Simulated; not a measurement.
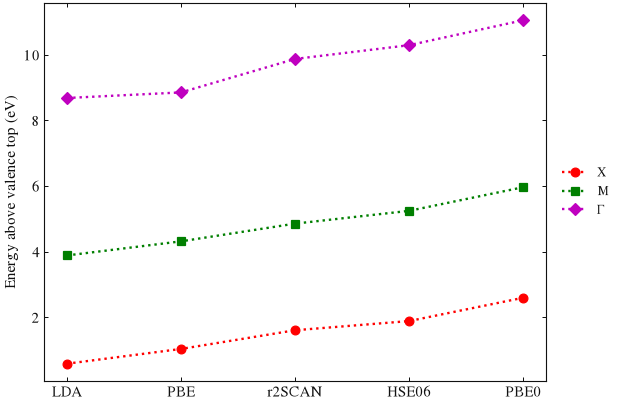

Lowest conduction level at each named k point, counted from the valence-band top at R, by several methods on one cell of CsCl-type NaH, space group Pm-3m, 2 atoms in the cell, relaxed with r2SCAN; cubic a = 2.932 Å. All runs are without spin-orbit coupling and carry no moments.

> Does HSE06 shift these levels rigidly from PBE?

The shifts are +0.85 eV at X, +0.93 eV at M and +1.44 eV at Γ, and at points that aren't plotted +0.99 eV (R): over the named points that both runs hold, a spread of 0.59 eV on a mean of 1.05 eV, so one shift doesn't describe them.

> How do the methods rank at X?

From low to high: LDA 0.58, PBE 1.03, r2SCAN 1.60, HSE06 1.88, PBE0 2.59 eV.

> Do the methods agree on which of these conduction levels is lowest?

Yes: all put it at X.

```csv
method,program,X (eV),M (eV),Γ (eV)
LDA,unnamed code,0.58,3.88,8.68
PBE,unnamed code,1.03,4.31,8.85
r2SCAN,unnamed code,1.60,4.85,9.87
HSE06,unnamed code,1.88,5.24,10.29
PBE0,unnamed code,2.59,5.96,11.05
```

Settings. LDA: built-in PAW set, 8×8×8 k mesh, 420 eV cutoff, fixed occupations. PBE: built-in PAW set, 8×8×8 k mesh, 420 eV cutoff, Fermi-Dirac smearing of 0.02 eV. r2SCAN: built-in PAW set, 8×8×8 k mesh, 500 eV cutoff, fixed occupations. HSE06: built-in PAW set, 6×6×6 k mesh, 420 eV cutoff, fixed occupations. PBE0: built-in PAW set, 6×6×6 k mesh, 420 eV cutoff, fixed occupations.

These are five of the 11 methods that were run on this cell. The usual form of NaH is rocksalt. LDA, r2SCAN, HSE06 and PBE0: the PAW data sets were made with another functional. LDA, GGA and most meta-GGA functionals understate gaps. HSE06 and PBE0: the k mesh is thin for exact exchange.

Wall time of the runs with 2 atoms in the input: LDA single point, 1.3 s; PBE band structure, 1.4 s; r2SCAN single point, 2.4 s; PBE0 single point, 30 s; HSE06 single point, 36 s. They ran on 2 threads of Intel Xeon at 2.5 GHz (Skylake/Cascade Lake). Launch command: `dft run input.yaml --threads 2 --pin off --max-ram 2211MiB --backend cpu --events-out ev --progress --plain --runs-dir out`. Each time covers all that its run computed. The hosts were shared, and the program was a development build.
